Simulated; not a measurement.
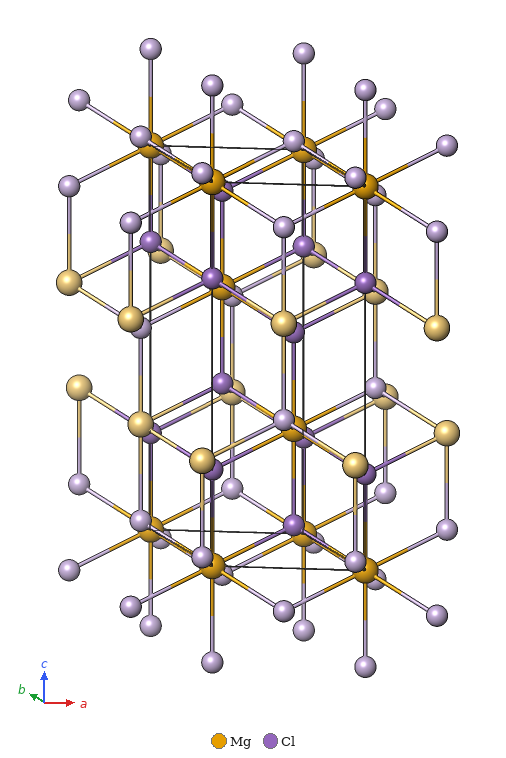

An orthographic ball-and-stick view of the structure, slightly off an axis. The parallelepiped is the conventional unit cell. Every bond is drawn to its end, so some atoms lie outside the box, in fainter colours.

MgCl2, space group R-3m (No. 166), a = 4.478 Å, b = 4.478 Å, c = 11.556 Å, α = 90.00°, β = 90.00°, γ = 120.00°. Origin of the cell: a structure type filled with these elements by a generator (whether the compound takes this form wasn't checked). The cell was then strained or its atoms displaced on purpose. A calculation with the program used it as input.

This one geometry was computed with an electronic-structure code (DFT, plane waves, PAW) at three levels of theory: HSE06, r2SCAN and PBE. It was relaxed with r2SCAN and then strained.

How does the band gap change with the level of theory?

Answer. PBE: a gap of 3.13 eV, indirect; r2SCAN: a gap of 3.96 eV, indirect; HSE06: a gap of 4.39 eV, indirect.

Collect the results in a table.

Answer.
| level | cutoff (eV) | k-mesh of the run's cell | gap (eV) | pressure (GPa) |
| --- | --- | --- | --- | --- |
| HSE06 | 420 | 6×6×6 | 4.39 | -2.5 |
| r2SCAN | 500 | 8×8×8 | 3.96 | -2.4 |
| PBE | 420 | 8×8×8 | 3.13 | -1.4 |

Gaps are taken on the k-mesh, the band path or extra points of each run.

Wall-clock times with 3 atoms in the input: PBE single point, 1.3 s; r2SCAN single point, 3.2 s; HSE06 single point, 39 s. They ran on 4 threads (processor not recorded). Each time covers all that its run computed. The program was a development build.
